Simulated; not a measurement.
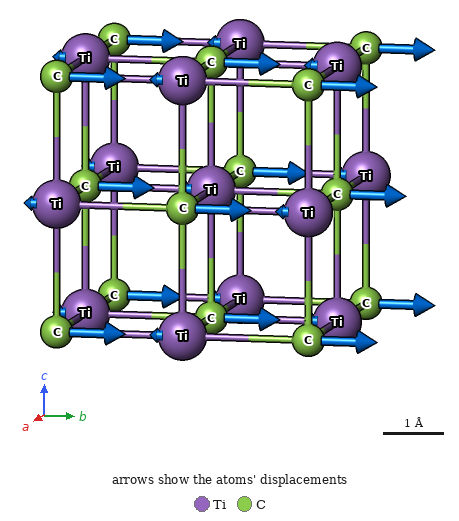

The lowest optical mode of a crystal of TiC (a generated structure), space group Fm-3m (No. 225), at the zone centre. Displacements are drawn as blue arrows; their common scale and sign are arbitrary. Style: ball-and-stick. Shown: the conventional cell (4 times the calculation's cell), slightly off an axis. Lengths and directions refer to the drawn axes.

The calculation used DFT PBE, scalar-relativistic, plane waves, PAW. Set-up: plane-wave cutoff 420 eV; k-point mesh 24 × 24 × 24; occupations fermi dirac; smearing width 0.15 eV; no spin polarisation.

The frequencies depend somewhat on the k-mesh and the smearing.

### Is the structure stable against all modes at this point?

Yes: this softest mode has a real frequency, and so have all others here. That speaks for this wave vector alone: the rest of the zone wasn't checked in this run. This is the T₁u mode (triply degenerate; one member of the set is drawn) at 63.7 meV, the only optical level, infrared-active by symmetry. The C sublattice moves against the Ti sublattice, along b; it stretches the shortest C–Ti bonds (2.17 Å); the kinetic energy is shared as C 80 %, Ti 20 %. The crystal is a metal, so free carriers screen the infrared response.

Cost: the PBE phonon run behind this took 76 s on one thread of Arm Neoverse V1, with a peak memory of 1.1 GiB. The command was `dft run input.yaml --threads 1 --pin off --max-ram 2560MiB --backend cpu --events-out ev --progress --plain --runs-dir out`. The host was shared, so the time is rough. The program was a development build.
